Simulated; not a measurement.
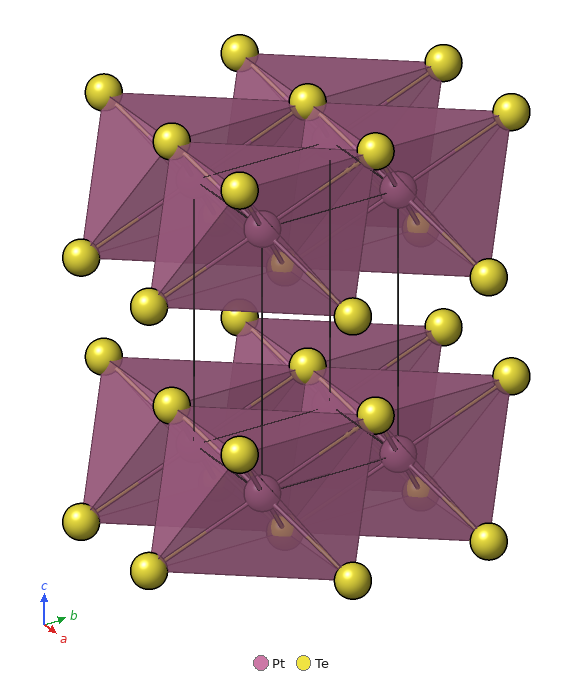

Shown here is a polyhedral view of the crystal, taken slightly off an axis. The parallelepiped is the conventional unit cell. Some atoms of the next cells are drawn as well.

Te2Pt, cadmium iodide (CdI₂, 1T) type, space group P-3m1 (No. 164), a = 4.038 Å, b = 4.038 Å, c = 5.311 Å, α = 90.00°, β = 90.00°, γ = 120.00°. The initial geometry was a structure type filled with these elements by a generator (whether the compound takes this form wasn't checked). Earlier steps of the study, as a rule a relaxation of our own, may have changed the cell and positions, so they can lie some per cent off the listed ones. An electronic-structure calculation with the program was run on it.

This one geometry was computed with an electronic-structure code (DFT, plane waves, PAW) at three levels of theory: PBE with spin-orbit coupling, r2SCAN and PBE.

Question: Which level gives the highest pressure at this volume, and what does that say about its equilibrium volume?

Answer: Highest: PBE with spin-orbit coupling (3.1 GPa) and PBE (3.0 GPa), which points to the largest equilibrium volume. Lowest, with the smallest volume: r2SCAN (1.4 GPa). Levels within 0.5 GPa of each other can't be told apart.

Question: How does the band gap change with the level of theory?

Answer: All levels give a metal.

Question: Collect the results in a table.

Answer:
| level | cutoff (eV) | k-mesh of the run's cell | gap (eV) | pressure (GPa) |
| --- | --- | --- | --- | --- |
| PBE with spin-orbit coupling | 420 | 12×12×6 | metal | 3.1 |
| r2SCAN | 500 | 12×12×6 | metal | 1.4 |
| PBE | 420 | 12×12×6 | metal | 3.0 |

Gaps are taken on the k-mesh, the band path or extra points of each run.

Cost: 3 timed runs behind this (inputs of 3 atoms) took 7.6 to 52 s of wall time each, on 2 threads of Arm Neoverse V1. For example: PBE band structure, 7.6 s; r2SCAN single point, 17 s. Launch command: `dft run input.yaml --threads 2 --pin off --max-ram 2211MiB --backend cpu --events-out ev --progress --plain --runs-dir out`. The times give a sense of scale, and aren't a controlled comparison. The hosts were shared, and the program was a development build.
